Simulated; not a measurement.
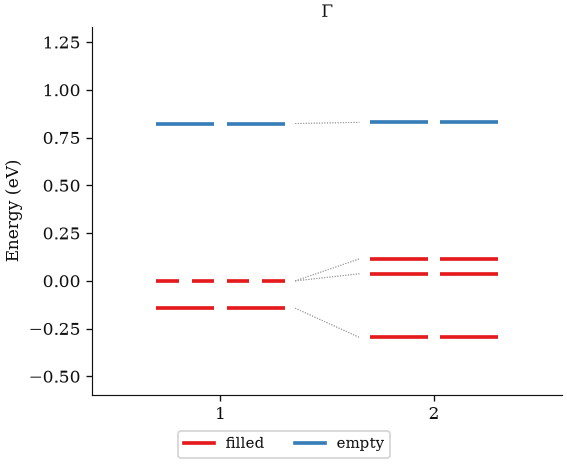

Levels at Γ, each bar one state with spin counted. Zero is the valence top without spin-orbit coupling, and the two sets are aligned on the mean of the six top valence states at Γ.

System: wurtzite InAs, space group P6_3mc (No. 186), 4 atoms in the cell, relaxed with r2SCAN, then under −4 % hydrostatic strain; a = 4.140 Å, c = 6.796 Å (hexagonal axes). Run without spin-orbit coupling: r2SCAN, built-in PAW set, 12×12×4 k mesh, 500 eV cutoff, fixed occupations. Run with it: r2SCAN, built-in PAW set, 12×12×4 k mesh, 500 eV cutoff, Fermi-Dirac smearing of 0.02 eV. Neither carries moments.

### Which column includes spin-orbit coupling?

Column 2: it splits levels that are degenerate in column 1.

### How does spin-orbit coupling change the valence top at Γ?

Without it a twofold level lies 0.143 eV above a single one. The coupling mixes them into three pairs, the lower two 0.078 and 0.411 eV under the top one.

### What happens to the direct gaps?

The vertical gap goes from 0.82 to 0.71 eV at Γ.

### And the smallest gap over all k points computed?

It narrows from 0.82 eV (valence top at Γ, conduction bottom at Γ) to 0.71 eV.

The PAW data sets were made with another functional. LDA, GGA and most meta-GGA functionals understate gaps. The usual form of InAs is zincblende.

Run times: of two timed runs behind this (inputs of 4 atoms), the shorter took 17 s of wall time and the longer 22 s, on 2 threads of AMD EPYC 7R13 (Zen 3), plus one NVIDIA H100 GPU for one of the runs. Of these: r2SCAN single point, 17 s on 2 threads. The hosts were shared with other jobs. The program was a development build.
